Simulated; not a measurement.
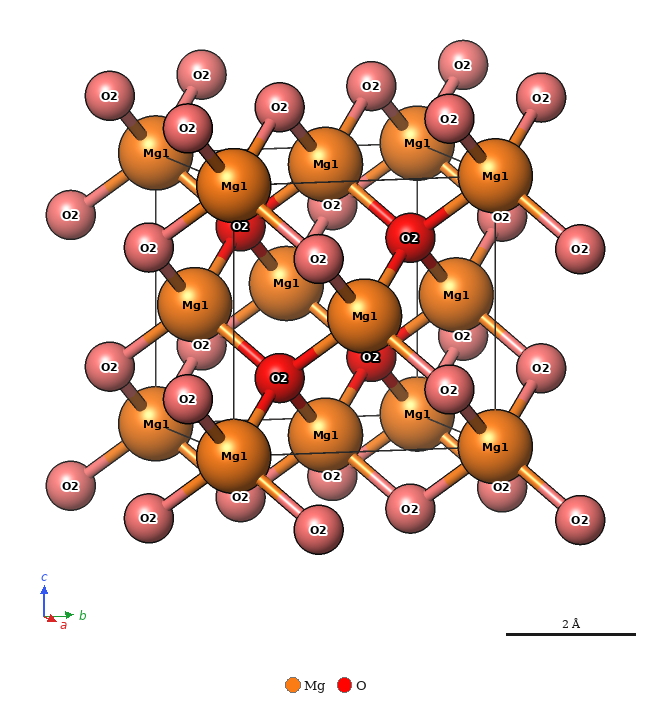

Fig. 1: The input geometry of run A (ball-and-stick view of the cell 4 times as large as that of the calculation, set on its symmetry axes, seen slightly off an axis; neighbours outside the cell are drawn fainter; atoms are numbered from 1 in the order of the input). An atom can appear more than once, as a periodic image.

**MgO: a changed input and its effect**

System: MgO (F-43m, 2 atoms in the cell).
Method of run A: DFT, r2SCAN, PAW with the program's default frozen-core files, scalar-relativistic, no spin polarisation.

Its volume is 0.80 times that of the source entry. Text and figures count atoms from 1; the logs count them from 0 in places.

Input, run A:
```yaml
crystal:
  lattice:
    - [0.0, 2.1186707176, 2.1186707176]
    - [2.1186707176, 0.0, 2.1186707176]
    - [2.1186707176, 2.1186707176, 0.0]
  atoms:
    - { symbol: Mg, position: [0.0, 0.0, 0.0] }
    - { symbol: O, position: [0.25, 0.25, 0.25] }
kpoints:
  mp_grid: { grid: [16, 16, 16] }
scf:
  occupations: { method: fermi_dirac, width: 0.1 }
hamiltonian:
  xc: r2scan
  pseudopotentials: { kind: paw }
output:
  forces: true
  stress: true
  eigenvalues: true
  populations: true
```

Launched with:
```bash
dft run input.yaml --threads 1 --pin off --max-ram 2048MiB --backend cpu --events-out ev --progress --plain --runs-dir out
```

Hardware: 1 thread of Arm Neoverse V1, 112 GiB of memory available, shared host.

Output, shortened to warnings, some set-up lines, iterations and results (run A):
```
Basis set: ecut = 500 eV, 531 PW (Γ), exchange–correlation on 96×96×96 points (64 copies of the dense FFT grid, shifted against one another)
Symmetry: 24 space group operations
k-points: 145 of 4096 (time reversal used)
Initial density: superposition of atomic densities (neutral atoms: chi_scale 0, normalization atom), corrected by the library's trained network
[...]
SCF iter   1: F=—  HF=-2497.430017 eV  |F-HF|=—  |Δ(HF+E_count)|=         —  Δρ=9.17e-3  dr2=7.11e-3  dr2_τ=1.08e-1  ethr=1.77e-3  ⟨swp⟩=5.2  Hψ=10550  notcnv=0
SCF iter   2: F=—  HF=-2497.494672 eV  |F-HF|=—  |Δ(HF+E_count)|=   6.47e-2  Δρ=4.08e-3  dr2=1.33e-3  dr2_τ=1.46e-4  ethr=4.44e-5  ⟨swp⟩=2.0  Hψ=4640  notcnv=0
SCF iter   3: F=—  HF=-2497.494728 eV  |F-HF|=—  |Δ(HF+E_count)|=   5.60e-5  Δρ=9.68e-4  dr2=5.63e-5  dr2_τ=7.40e-6  ethr=8.29e-6  ⟨swp⟩=2.0  Hψ=2901  notcnv=0
SCF iter   4: F=—  HF=-2497.494741 eV  |F-HF|=—  |Δ(HF+E_count)|=   1.28e-5  Δρ=4.02e-4  dr2=2.47e-5  dr2_τ=3.30e-6  ethr=3.52e-7  ⟨swp⟩=2.0  Hψ=2320  notcnv=0
SCF iter   5: F=—  HF=-2497.494734 eV  |F-HF|=—  |Δ(HF+E_count)|=   6.92e-6  Δρ=5.30e-5  dr2=2.20e-7  dr2_τ=3.33e-8  ethr=1.55e-7  ⟨swp⟩=2.0  Hψ=2264  notcnv=0
SCF iter   6: F=-2497.494734 eV  HF=-2497.494734 eV  |F-HF|=7.37e-9  |Δ(HF+E_count)|=   4.08e-7  Δρ=1.48e-5  dr2=1.30e-8  dr2_τ=2.84e-9  ethr=6.25e-10  ⟨swp⟩=5.1  Hψ=8092  …
SCF 1 converged in 6 iterations: F = -2497.494734 eV  dr2 = 1.30e-8
SCF converged after 6 iterations
Free energy (F): -2497.494734 eV
Harris-Foulkes:  -2497.494734 eV  (|F-HF|=7.37e-9)
Internal energy: -2497.494734 eV  (E = F + TS)
E sigma→0 (E₀):  -2497.494734 eV
Fermi energy:    9.671419 eV
--- Per-component energies (eV) ---
  E_band       = -312.793436
  E_kinetic    = 261.399062
  E_local      = -1739.699488  (includes V_loc(G=0)·N_el)
  E_nonlocal   = 143.459745
  E_hartree    = 619.784749
  E_xc         = -104.480734
  E_vxc        = -150.780167  (∫ρ·V_xc dr)
  E_paw        = -454.907269  (= ΣΔE_a)
  E_vpaw       = -76.449533  (= ΣTr[D̂ρ^β])
  E_aug_tail   = 0.001087  (compensation charges beyond the density's cutoff)
  E_vtau       = 9.708613  (kinetic-family band-sum trace: ∫τ·v_τ [+ j·A + Jᵃ·Aᵃ] dr)
  E_ewald      = -1222.993736
  E_core_change = -0.058149  (= ΣΔE_core)
  E_smearing   = -0.000000  (= −TS)
  E_closure    = 0.000000  (closes the sum)
  Σ components = -2497.494734   (vs F -2497.494734, Δ=0.00e0)
--- Forces (eV/Å), atoms counted from 1 ---
  atom   1  Mg     0.00000000    -0.00000000     0.00000000
  atom   2  O     -0.00000000     0.00000000     0.00000000
  max |Σ_I F_I| component: 1.90e-16 eV/Å
--- Stress (GPa, compression-positive) ---
       43.800285       0.000000       0.000000
       -0.000000      43.800285       0.000000
       -0.000000       0.000000      43.800285
  P = ⅓ Tr σ = 43.8003 GPa (438.003 kbar)
--- Löwdin populations: 2 sites ---
  site symbol       q [e]
     0     Mg      8.4225
     1      O      7.4595
  spilling = 0.007380 (of n_electrons = 16.000000)
```

For run B the input was changed thus:
```diff
-  populations: true
+basis:
+  ecutwfc: 1000
```

How does run B compare with run A?

The free energy of run B is 4.2 meV per atom lower, which measures how much it depends on this numerical setting. More plane waves can only lower the energy of a fixed Hamiltonian, so the higher cutoff gives the lower value. The number of SCF iterations is the same. The plane waves at Γ go from 531 to 1363. On the same kind of shared host run B took about 2.4 times as long.

Output, shortened to warnings, some set-up lines, iterations and results (run B):
```
Basis set: ecut = 1000 eV, 1363 PW (Γ), exchange–correlation on 128×128×128 points (64 copies of the dense FFT grid, shifted against one another)
Symmetry: 24 space group operations
k-points: 145 of 4096 (time reversal used)
Initial density: superposition of atomic densities (neutral atoms: chi_scale 0, normalization atom), corrected by the library's trained network
[...]
SCF iter   1: F=—  HF=-2497.439638 eV  |F-HF|=—  |Δ(HF+E_count)|=         —  Δρ=9.47e-3  dr2=7.21e-3  dr2_τ=1.08e-1  ethr=1.77e-3  ⟨swp⟩=5.3  Hψ=10655  notcnv=0
SCF iter   2: F=—  HF=-2497.503097 eV  |F-HF|=—  |Δ(HF+E_count)|=   6.35e-2  Δρ=4.28e-3  dr2=1.38e-3  dr2_τ=1.40e-4  ethr=4.50e-5  ⟨swp⟩=2.0  Hψ=4640  notcnv=0
SCF iter   3: F=—  HF=-2497.503139 eV  |F-HF|=—  |Δ(HF+E_count)|=   4.15e-5  Δρ=1.00e-3  dr2=5.81e-5  dr2_τ=6.64e-6  ethr=8.65e-6  ⟨swp⟩=2.1  Hψ=2914  notcnv=0
SCF iter   4: F=—  HF=-2497.503151 eV  |F-HF|=—  |Δ(HF+E_count)|=   1.20e-5  Δρ=4.37e-4  dr2=2.90e-5  dr2_τ=4.05e-6  ethr=3.63e-7  ⟨swp⟩=2.0  Hψ=2320  notcnv=0
SCF iter   5: F=—  HF=-2497.503142 eV  |F-HF|=—  |Δ(HF+E_count)|=   8.15e-6  Δρ=5.28e-5  dr2=2.10e-7  dr2_τ=3.86e-8  ethr=1.81e-7  ⟨swp⟩=2.0  Hψ=2264  notcnv=0
SCF iter   6: F=-2497.503143 eV  HF=-2497.503143 eV  |F-HF|=8.34e-9  |Δ(HF+E_count)|=   4.18e-7  Δρ=1.57e-5  dr2=1.50e-8  dr2_τ=3.27e-9  ethr=6.25e-10  ⟨swp⟩=5.3  Hψ=8260  …
SCF 1 converged in 6 iterations: F = -2497.503143 eV  dr2 = 1.50e-8
SCF converged after 6 iterations
Free energy (F): -2497.503143 eV
Harris-Foulkes:  -2497.503143 eV  (|F-HF|=8.34e-9)
Internal energy: -2497.503143 eV  (E = F + TS)
E sigma→0 (E₀):  -2497.503143 eV
Fermi energy:    9.670914 eV
--- Per-component energies (eV) ---
  E_band       = -312.788014
  E_kinetic    = 261.536666
  E_local      = -1739.689817  (includes V_loc(G=0)·N_el)
  E_nonlocal   = 143.307945
  E_hartree    = 619.768567
  E_xc         = -104.522326
  E_vxc        = -150.840546  (∫ρ·V_xc dr)
  E_paw        = -454.852332  (= ΣΔE_a)
  E_vpaw       = -76.351874  (= ΣTr[D̂ρ^β])
  E_aug_tail   = 0.000040  (compensation charges beyond the density's cutoff)
  E_vtau       = 9.714817  (kinetic-family band-sum trace: ∫τ·v_τ [+ j·A + Jᵃ·Aᵃ] dr)
  E_ewald      = -1222.993736
  E_core_change = -0.058149  (= ΣΔE_core)
  E_smearing   = -0.000000  (= −TS)
  E_closure    = -0.000000  (closes the sum)
  Σ components = -2497.503143   (vs F -2497.503143, Δ=0.00e0)
--- Forces (eV/Å), atoms counted from 1 ---
  atom   1  Mg     0.00000000    -0.00000000     0.00000000
  atom   2  O     -0.00000000     0.00000000     0.00000000
  max |Σ_I F_I| component: 2.68e-16 eV/Å
--- Stress (GPa, compression-positive) ---
       43.742441      -0.000000      -0.000000
        0.000000      43.742441       0.000000
       -0.000000       0.000000      43.742441
  P = ⅓ Tr σ = 43.7424 GPa (437.424 kbar)
```

The two runs side by side:

| quantity | run A | run B |
| --- | --- | --- |
| outcome | converged | converged |
| free energy per atom (eV) | −1248.7474 | −1248.7516 |
| gap on the mesh (eV) | 5.81 | 5.81 |
| pressure (GPa) | 43.80 | 43.74 |
| largest force (eV/Å) | 0.000 | 0.000 |
| SCF iterations | 6 | 6 |
| irreducible k-points | 145 | 145 |
| plane waves at Γ | 531 | 1363 |
| wall time (shared host) | 11 s | 25 s |

For both runs: The cell is under a pressure of 44 GPa at this level, so it is not at its volume of zero pressure.
